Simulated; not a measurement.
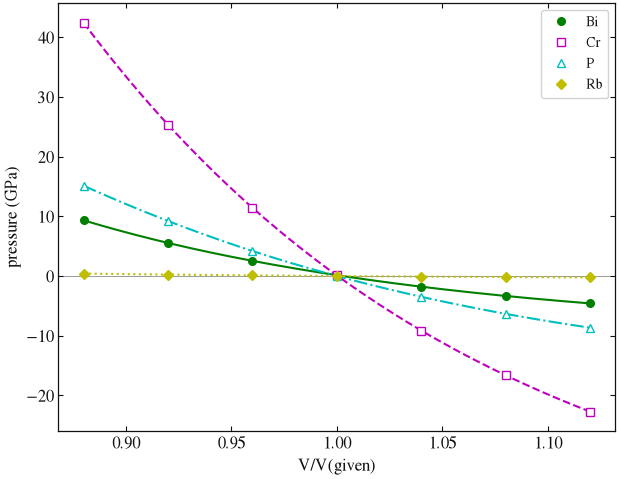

Calculation: plane-wave DFT, scalar-relativistic PAW made under PBE with cores redone for the functional, no dispersion; the given relaxed cell is scaled uniformly, energy at zero smearing counts from the unscaled cell, pressure at the given Fermi-Dirac smearing is positive in compression. Level: r2SCAN, no spin polarisation.

```
       setting   value
   wave cutoff  500 eV
smearing width  0.1 eV
```

**Figure.** Pressure against V/V(given), with one curve for each element, for Bi, Cr, P and Rb (all in space group P6/mmm (No. 191)).

Settings that differ: Bi: k mesh 7×7×11; Cr: k mesh 10×10×15; P: k mesh 9×9×14; Rb: k mesh 5×5×7; V(given) differs: Bi 31.53 Å³/atom, Cr 11.59 Å³/atom, P 14.45 Å³/atom, Rb 95.24 Å³/atom.

The fitted equilibrium volumes, smallest first, are Cr 11.58, P 14.44, Bi 31.60, Rb 94.99 Å³/atom. The fitted bulk moduli, smallest first, are Rb 3, Bi 53, P 96, Cr 255 GPa. For Bi, the pressure falls from 9.34 GPa at V/V(given) 0.88 to −4.58 GPa at 1.12, and changes sign near 1.00. For Cr, the pressure falls from 42.44 GPa at V/V(given) 0.88 to −22.71 GPa at 1.12, and changes sign near 1.00. For P, the pressure falls from 15.13 GPa at V/V(given) 0.88 to −8.65 GPa at 1.12, and changes sign near 1.00.

Limits of the calculation: held non-magnetic: a magnetic state may lie lower (Cr).

Timing: 28 timed runs behind this (r2SCAN equation of state; inputs of 3 atoms) took 12 to 38 s of wall time each (median 20 s), on one thread of Intel Xeon Platinum 8259CL (Skylake/Cascade Lake). Launch command: `dft run input.yaml --threads 1 --pin off --max-ram 3584MiB --backend cpu --events-out ev --progress --plain --runs-dir out`. The hosts were shared, so the times are rough. The program was a development build.
